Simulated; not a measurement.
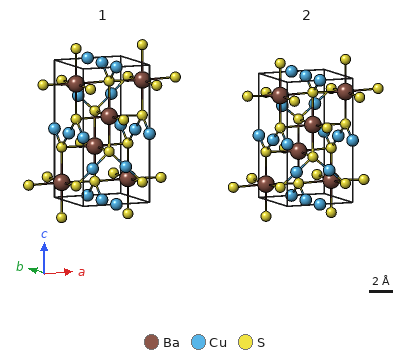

Two geometries of a crystal of BaCu2S2 (a generated structure, set up in I4_1/amd), drawn at one scale. One is the start of a relaxation, the other its converged end. Style: ball-and-stick. Shown: the conventional cell (2 times the calculation's cell), slightly off an axis. Lengths and directions refer to the drawn axes.

Theory: DFT, PAW plane waves, PBE+U. Set-up: plane-wave cutoff 420 eV; k-point mesh 4 × 4 × 4; occupations fermi dirac; smearing width 0.1 eV; collinear spin; U = 3.63 eV on Cu d; cell and atoms relaxed; force threshold 0.03 eV/Å; at most 80 steps.

Which one is relaxed?

Answer. Structure 1 is the relaxed one. The start is a swapped structure. After 6 accepted moves (8 points after the start) the energy has fallen by 1.381 eV per cell of the calculation. The largest force component goes from 1.4 to under 0.0001 eV/Å. The pressure goes from 11.36 to 0.01 GPa. The SCF was repeated twice at an unchanged geometry on a basis and grid sized afresh for the cell, which shifted the energy by 11.1 meV per cell of the calculation at most. The largest moves relative to the cell, 0.041 Å, are those of S atoms. Cu and Ba stay in place. Cell: a = b 6.340 → 6.430 Å (+1.4 %), c 11.151 → 12.345 Å (+10.7 %). Volume +13.9 %. Some distances before and after: Ba–S 2.899 → 3.169 Å, Cu–S 2.039 → 2.172 Å, Ba–S 3.172 → 3.216 Å. Bond angles that change, for instance: Cu–S–Cu 102.1° → 95.5°, Ba–S–Cu 129.0° → 132.3°. The space group stays I4_1/amd (No. 141). The program noted that the starting moments weren't kept.

The run behind this (10 atoms in its input) took 4.7 min of wall time on 2 threads of Arm Neoverse V1, with a peak memory of 0.94 GiB. Launch command: `dft run input.yaml --threads 2 --pin off --max-ram 4096MiB --backend cpu --events-out ev --progress --plain --runs-dir out`. The host was shared with other jobs. The program was a development build.
